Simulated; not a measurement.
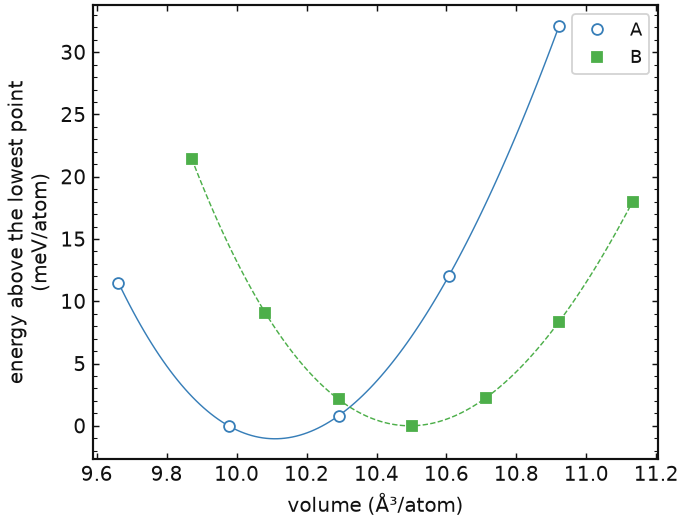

The plot gives the computed energy above the lowest point against volume, with one curve for each functional, for AsO₂ (space group Fm-3m). The labels are replaced by letters. In alphabetical order the cases are: PBE; r2SCAN.

Computed with a development build: equation of state of a cubic crystal from periodic Kohn-Sham density functional theory without spin, third-order Birch-Murnaghan fit to the free energies; pressure corrected for the finite basis.

- structure type: fluorite
- atoms in cell: 3
- space group number: 225
- lattice centring: face-centred primitive
- occupation method: Fermi–Dirac
- datasets: soft-1 PAW
- density tolerance: 1e−07 eV
- bands: 18
- density cutoff ratio: 4
- search for lower states: default

**Which letter stands for which functional?**

A: r2SCAN; B: PBE.

Caveats: cubic model structure, not the ambient form.
